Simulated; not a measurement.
System: antifluorite-type Na2Te, space group Fm-3m (No. 225), 3 atoms in the primitive cell, relaxed with r2SCAN.

```
Te Na
1.0
     0.00000    3.63908    3.63908
     3.63908    0.00000    3.63908
     3.63908    3.63908    0.00000
Te Na
1 2
Direct
  0.00000 0.00000 0.00000
  0.25000 0.25000 0.25000
  0.75000 0.75000 0.75000
```

Computed with an electronic-structure code: PBE, built-in PAW set, no spin polarisation, no spin-orbit coupling, 6×6×6 k mesh, 420 eV cutoff, Fermi-Dirac smearing of 0.02 eV.

Predict the main features of the band structure. The path is Γ–X–U|K–Γ–L–W–X.

The material is gapped. The gap along this path is 2.09 eV and direct: both edges lie at Γ. Three bands meet at the valence-band top at Γ: it is triply degenerate (spin aside). The top valence band spans 0.7 eV and the lowest conduction band 2.3 eV. The direct gaps are 4.86 eV at W, 2.09 eV at Γ and 3.66 eV at X.

Spin-orbit coupling is left out, which matters for Te. LDA, GGA and most meta-GGA functionals understate gaps. The cell was built by a generator and needn't be a form met in nature.

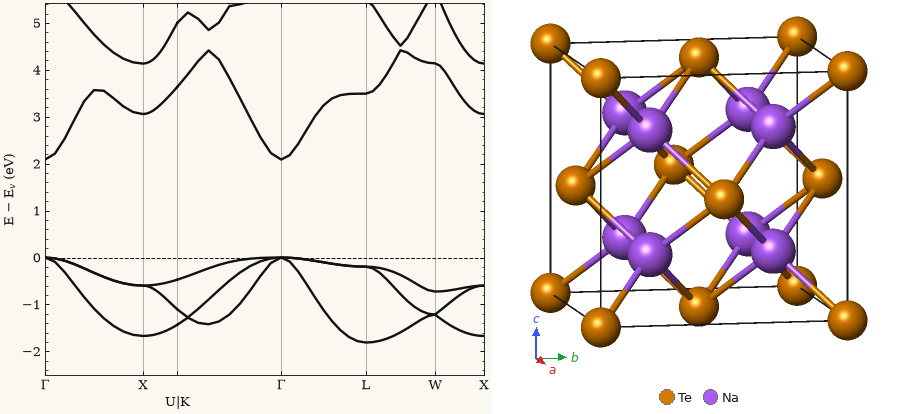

Band structure, beside the structure. Energies are counted from the top of the valence band.

The PBE band structure behind this (3 atoms in its input) took 2.8 s on 2 threads of Arm Neoverse V1, with a peak memory of 0.34 GiB. Command: `dft run input.yaml --threads 2 --pin off --max-ram 2211MiB --backend cpu --events-out ev --progress --plain --runs-dir out`. The host was shared with other jobs. The program was a development build.
